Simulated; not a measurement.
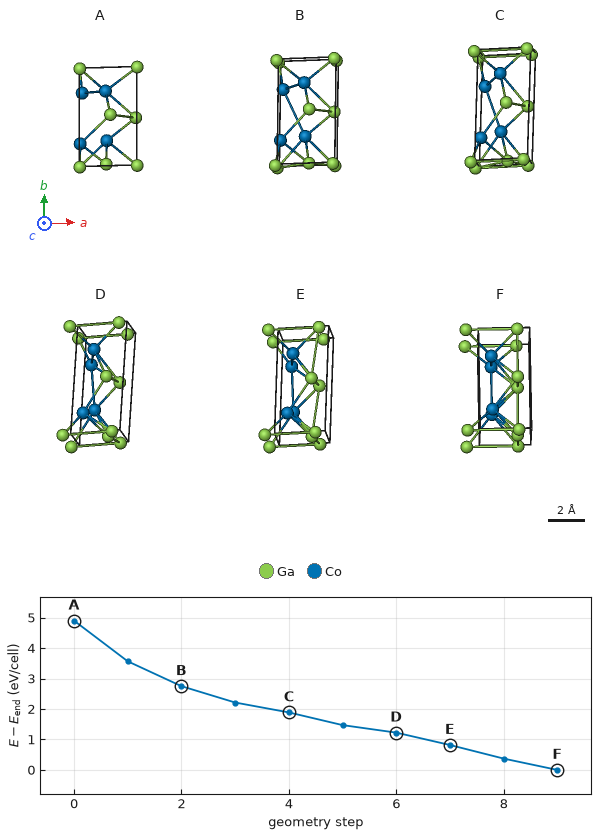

Frames of a relaxation of a crystal of GaCo (a generated structure, set up in P1) (coarse preliminary run), marked on the history of the run. Style: ball-and-stick. Shown: the cell of the calculation, along the c axis.

All numbers below come from DFT PBE, scalar-relativistic, plane waves, PAW.

Input
```yaml
crystal:
  lattice:
    - [0.0488815079, 2.2840575575, 2.2487781474]
    - [4.9514943721, 2.4119695087, -2.2789270828]
    - [-4.8731579801, 2.235870101, -2.2983537066]
  atoms:
    - { symbol: Ga, position: [0.0088115412, -0.0058418973, 1.27581e-05] }
    - { symbol: Ga, position: [0.5413004565, 0.5193980676, -0.0096202248] }
    - { symbol: Ga, position: [0.4688136223, 1.0162896933, 0.5252811686] }
    - { symbol: Ga, position: [-0.016554141, 0.479299073, 0.5181897933] }
    - { symbol: Co, position: [0.0151008961, 0.2312353561, 0.7306616995] }
    - { symbol: Co, position: [0.4548906177, 0.7594126049, 0.7190076307] }
    - { symbol: Co, position: [0.4776397282, 0.2546622651, 0.2481252132] }
    - { symbol: Co, position: [0.0499972789, 0.7455448374, 0.2683419612] }
basis:
  ecutwfc: 420
kpoints:
  mp_grid: { grid: [6, 4, 4] }
hamiltonian:
  xc: pbe
scf:
  occupations: { method: gaussian, width: 0.2 }
  lower_state_search: "off"
output:
  forces: true
  stress: true
  eigenvalues: true
relax:
  adjacent_minimum: "off"
  f_tol: 0.025
  max_steps: 60
  cell: { stress_tol: 0.25 }
```

Command:
```bash
dft run input.yaml --threads 1 --pin off --max-ram 2560MiB --backend cpu --events-out ev --progress --plain --runs-dir out
```

Question: Describe the path.

Answer: The run was cut off at its time limit before the relaxation converged, so the last structure is only a point on the way. The largest move relative to the cell is that of Ga3, 0.80 Å roughly along +a. By element the largest moves are Ga 0.80 Å, Co 0.71 Å. The drawn cell changes as follows: a 3.206 → 2.869 Å (−10.5 %), b 5.961 → 5.773 Å (−3.1 %), c 5.833 → 5.726 Å (−1.8 %), α 112.8° → 94.2°, β 90.9° → 89.5°, γ 88.1° → 90.1°; the volume changes by −7.9 %. Among the contacts that change: Ga3–Co7 4.165 → 2.578 Å, Ga1–Co8 4.043 → 2.570 Å, Ga1–Co5 3.985 → 2.539 Å, Ga2–Co7 3.892 → 2.526 Å. New near contacts form: Ga1–Co5 (3.99 → 2.54 Å), Ga3–Co7 (4.16 → 2.58 Å). Bond angles that change, for instance: Co5–Ga1–Co8 176.4° → 111.8°, Ga2–Co7–Ga3 174.8° → 111.8°, Ga1–Co5–Ga4 173.9° → 111.4°. The space group stays P1 (No. 1). After 9 geometry steps the energy has fallen by 4.903 eV per cell of the calculation. Largest force component: 5.3 eV/Å at the start, 0.53 eV/Å at the end. The pressure goes from 17.67 to 0.39 GPa. From step 0 to 2: Ga3 moves most (0.32 Å), volume +5.7 %, energy −2.152 eV per cell of the calculation. From step 2 to 4: Ga3 moves most (0.22 Å), volume −3.1 %, energy −0.862 eV per cell of the calculation. From step 4 to 6: Co atoms move most (0.29 Å), volume −6.4 %, energy −0.664 eV per cell of the calculation. From step 6 to 7: Ga2 moves most (0.13 Å), volume −1.1 %, energy −0.406 eV per cell of the calculation. From step 7 to 9: Ga and Co atoms move most (0.18 Å), volume −2.8 %, energy −0.819 eV per cell of the calculation.

The PBE cell relaxation behind this (8 atoms in its input) was stopped at its time limit after 9.6 min of wall time on one thread of Arm Neoverse V2, with a peak memory of 0.62 GiB. The host was shared, so the time is rough. The program was a development build.
